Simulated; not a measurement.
## CdSnAs$_{2}$: a failed or faulty run and its cure

System: CdSnAs$_{2}$ (4 atoms in the cell).
Method of the first run: DFT, r2SCAN, plane waves, PAW.

The structure was built on a prototype by a generator; it need not be a known phase. The geometry comes from this level: r2SCAN. Text and figures count atoms from 1; the logs count them from 0 in places.

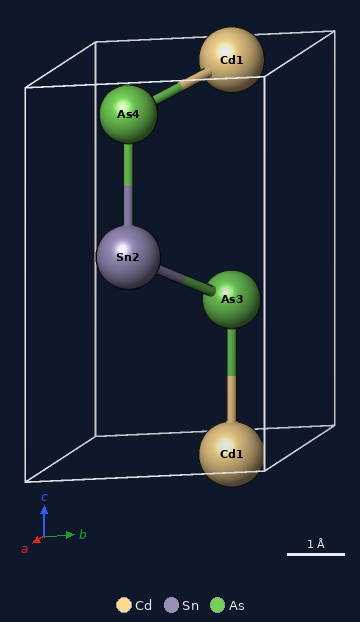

The input geometry (ball-and-stick view of the cell of the calculation, seen slightly off an axis; atoms are numbered from 1 in the order of the input).

Input, the first run:
```yaml
crystal:
  lattice:
    - [4.3300969865, 0.0, 0.0]
    - [-2.1650484933, 3.7499739912, 0.0]
    - [0.0, 0.0, 7.0758528068]
  atoms:
    - { symbol: Cd, position: [0.3333333333, 0.6666666667, -0.0249435661] }
    - { symbol: Sn, position: [0.6666666667, 0.3333333333, 0.52264517] }
    - { symbol: As, position: [0.3333333333, 0.6666666667, 0.3675737402] }
    - { symbol: As, position: [0.6666666667, 0.3333333333, 0.8847246559] }
kpoints:
  mp_grid: { grid: [6, 6, 4] }
hamiltonian:
  xc: r2scan
scf:
  occupations: { method: fermi_dirac, width: 0.02 }
  n_extra_bands: 0
output:
  forces: true
  stress: true
  eigenvalues: true
```

Launched with:
```bash
dft run input.yaml --threads 4 --pin off --max-ram 3686MiB --backend cpu --events-out ev --progress --plain --runs-dir out
```

Hardware: 4 threads of Arm Neoverse N1, 90 GiB of memory available, shared host.

Output (the first run):
```
Error: inconsistent input (scf.n_extra_bands, scf.occupations.method): n_bands = 32 leaves no empty band above the 32 bands per channel that the deck's 64 electrons occupy, and the occupations search for the Fermi level (a smearing at a finite width, or tetrahedra): a level found among occupied bands alone can fill a metal as an insulator; raise scf.n_extra_bands until at least 33 bands are solved (omitted, it auto-derives to 39) (see scf.n_extra_bands in the input reference)
```

### What went wrong, and how is the input to be mended?

Settings noted for this run: scf.n_extra_bands = 0. The program refused the input: “inconsistent input (scf.n_extra_bands, scf.occupations.method): n_bands = 32 leaves no empty band above the 32 bands per channel that the deck's 64 electrons occupy, and the occupations search for the Fermi level (a smearing at a finite width, or tetrahedra): a level found among occupied bands alone can fill a metal as an insulator …”

A run of the same system that converges differs from this input as follows (lines with − go, lines with + come):
```diff
-  n_extra_bands: 0
+  n_extra_bands: 5
```

Output, shortened to warnings, some set-up lines, iterations and results (the second run):
```
Basis set: ecut = 500 eV, 2875 PW (Γ), exchange–correlation on 128×128×216 points (64 copies of the dense FFT grid, shifted against one another)
Symmetry: 6 space group operations
k-points: 24 of 144 (time reversal used)
Initial density: superposition of atomic densities (neutral atoms: chi_scale 0, normalization atom), corrected by the library's trained network
[...]
SCF iter   1: F=—  HF=-24036.475261 eV  |F-HF|=—  |Δ(HF+E_count)|=         —  Δρ=5.95e-3  dr2=1.08e-1  dr2_τ=1.54e-2  ethr=1.77e-3  ⟨swp⟩=6.7  Hψ=3492  notcnv=0
SCF iter   2: F=—  HF=-24036.475967 eV  |F-HF|=—  |Δ(HF+E_count)|=   7.07e-4  Δρ=3.53e-3  dr2=4.06e-2  dr2_τ=7.23e-4  ethr=1.69e-4  ⟨swp⟩=3.0  Hψ=1949  notcnv=0  defer=20
SCF iter   3: F=—  HF=-24036.462698 eV  |F-HF|=—  |Δ(HF+E_count)|=   1.33e-2  Δρ=9.11e-4  dr2=2.13e-3  dr2_τ=2.24e-5  ethr=6.34e-5  ⟨swp⟩=3.2  Hψ=1739  notcnv=0  defer=20
SCF iter   4: F=—  HF=-24036.462169 eV  |F-HF|=—  |Δ(HF+E_count)|=   5.29e-4  Δρ=2.63e-4  dr2=2.27e-4  dr2_τ=6.41e-6  ethr=3.33e-6  ⟨swp⟩=2.2  Hψ=1681  notcnv=0  defer=15
SCF iter   5: F=—  HF=-24036.462136 eV  |F-HF|=—  |Δ(HF+E_count)|=   3.22e-5  Δρ=8.00e-5  dr2=1.52e-5  dr2_τ=5.08e-7  ethr=3.55e-7  ⟨swp⟩=2.0  Hψ=1306  notcnv=0  defer=15
SCF iter   6: F=—  HF=-24036.462109 eV  |F-HF|=—  |Δ(HF+E_count)|=   2.71e-5  Δρ=2.33e-5  dr2=3.98e-7  dr2_τ=3.27e-8  ethr=2.38e-8  ⟨swp⟩=2.0  Hψ=1431  notcnv=0  defer=15
SCF iter   7: F=-24036.462110 eV  HF=-24036.462110 eV  |F-HF|=3.24e-8  |Δ(HF+E_count)|=   3.56e-7  Δρ=6.43e-6  dr2=2.40e-8  dr2_τ=2.43e-9  ethr=1.56e-10  ⟨swp⟩=9.3  Hψ=3690  …
SCF 1 converged in 7 iterations: F = -24036.462110 eV  dr2 = 2.40e-8
SCF converged after 7 iterations
Free energy (F): -24036.462110 eV
Harris-Foulkes:  -24036.462110 eV  (|F-HF|=3.24e-8)
Internal energy: -24036.461314 eV  (E = F + TS)
E sigma→0 (E₀):  -24036.461712 eV
Entropy (-TS):   -0.000796 eV (-0.199 meV/atom)
Fermi energy:    8.186062 eV
--- Per-component energies (eV) ---
  E_band       = -1206.746355
  E_kinetic    = 896.917546
  E_local      = -9097.545271  (includes V_loc(G=0)·N_el)
  E_nonlocal   = -1338.859809
  E_hartree    = 4652.257790
  E_xc         = -690.219189
  E_vxc        = -517.914305  (∫ρ·V_xc dr)
  E_paw        = -11962.015048  (= ΣΔE_a)
  E_vpaw       = -486.777321  (= ΣTr[D̂ρ^β])
  E_aug_tail   = -0.000006  (compensation charges beyond the density's cutoff)
  E_vtau       = 32.912423  (kinetic-family band-sum trace: ∫τ·v_τ [+ j·A + Jᵃ·Aᵃ] dr)
  E_ewald      = -6494.253060
  E_core_change = -2.744266  (= ΣΔE_core)
  E_smearing   = -0.000796  (= −TS)
  E_closure    = 0.000000  (closes the sum)
  Σ components = -24036.462110   (vs F -24036.462110, Δ=0.00e0)
--- Forces (eV/Å), atoms counted from 1 ---
  atom   1  Cd    -0.00000000    -0.00000000     0.00145372
  atom   2  Sn    -0.00000000     0.00000000    -0.00451048
  atom   3  As     0.00000000    -0.00000000    -0.00052614
  atom   4  As    -0.00000000     0.00000000     0.00361627
  max |Σ_I F_I| component: 3.34e-5 eV/Å
--- Stress (GPa, compression-positive) ---
       -0.007975      -0.000000       0.000000
       -0.000000      -0.007975      -0.000000
        0.000000      -0.000000      -0.007637
  P = ⅓ Tr σ = -0.0079 GPa (-0.079 kbar)
```

The two runs side by side:

```tsv
quantity	the first run	the second run
outcome	refused	converged
free energy per atom (eV)	–	−6009.1155
gap on the mesh (eV)	–	0.00
pressure (GPa)	–	−0.01
volume per atom (Å³)	–	28.72
largest force (eV/Å)	–	0.005
SCF iterations	–	7
irreducible k-points	–	24
plane waves at Γ	–	2875
```
